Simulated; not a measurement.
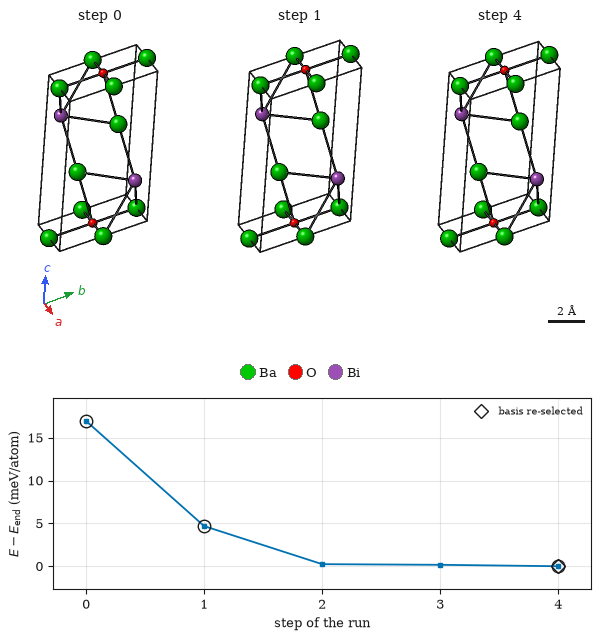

Frames of a relaxation of crystalline Ba4Bi2O (a generated structure, set up in I4/mmm), marked on the history of the run. The picture is a ball-and-stick view of the cell of the calculation, seen slightly off an axis.

The calculation used DFT, PAW plane waves, r2SCAN.

Input file:
```yaml
crystal:
  lattice:
    - [0.0, 5.212402, 0.0]
    - [5.212402, 0.0, 0.0]
    - [2.606201, 2.606201, -9.14208]
  atoms:
    - { symbol: Ba, position: [0.32751, 0.32751, 0.34498] }
    - { symbol: Ba, position: [0.67249, 0.67249, 0.65502] }
    - { symbol: O, position: [0.5, 0.5, 0.0] }
    - { symbol: Bi, position: [0.1368, 0.1368, 0.7264] }
    - { symbol: Bi, position: [0.8632, 0.8632, 0.2736] }
    - { symbol: Ba, position: [0.5, 0.0, 0.0] }
    - { symbol: Ba, position: [0.0, 0.5, 0.0] }
  symmetry: { tolerance: 0.0003 }
kpoints:
  mp_grid: { grid: [4, 4, 4], shift: [0, 0, 0] }
magnetization:
  spin_polarized: false
scf:
  occupations: { method: gaussian, width: 0.0198 }
hamiltonian:
  pseudopotentials: { kind: paw }
  xc: r2scan
basis:
  ecutwfc: 500
output:
  forces: true
  stress: true
  eigenvalues: true
relax:
  max_steps: 40
  cell: {}
```

Command:
```bash
dft run input.yaml --threads 1 --pin off --max-ram 2560MiB --backend cpu --events-out ev --progress --plain --runs-dir out
```

What happens along the run?

Answer. The energy falls by 17.0 meV per atom in 3 accepted moves (4 points after the start). The largest force component goes from 0.21 to 0.0052 eV/Å. The pressure goes from 2.40 to 0.02 GPa. The SCF was repeated once at an unchanged geometry on a basis and grid sized afresh for the cell, which shifted the energy by 0.2 meV per atom at most. The largest moves relative to the cell, 0.052 Å, are those of Ba1 and Ba2. Ba2 goes along [−1 −1 2]. Largest moves by element: Ba 0.052 Å, Bi 0.030 Å. O stays in place. The volume changes by +5.9 %, with a = b 5.212 → 5.317 Å (+2.0 %), c 9.857 → 10.033 Å (+1.8 %). Near-neighbour distances that change, for instance: Bi4–Ba6 3.612 → 3.701 Å, Ba1–Bi4 3.487 → 3.570 Å, Ba1–Bi5 3.743 → 3.804 Å, O3–Ba6 2.606 → 2.658 Å. Bond angles that change, for instance: Bi5–Ba1–Bi5 159.9° → 162.4°. The space group stays I4/mmm (No. 139). The run took 46 s on 1 thread of AMD EPYC 9R45 (Zen 5), on a shared host, peak memory 1.1 GiB. Energy changes below include the shifts from bases selected anew. From step 0 to 1: Ba atoms move most (0.09 Å), volume +8.7 %, energy −12.3 meV per atom. From step 1 to 4: Bi atoms move most (0.04 Å), volume −2.6 %, energy −4.7 meV per atom.

```
step  E − E(0), meV/atom  largest force component, eV/Å  pressure, GPa  volume, Å³/atom                      note
   0                0.00                         0.2101           2.40           35.483                          
   1              -12.26                         0.2012          -0.92           38.556                          
   2              -16.71                         0.0173          -0.11           37.687                          
   3              -16.78                         0.0052           0.02           37.565                          
   4              -16.95                         0.0052           0.02           37.565  same geometry, new basis
```
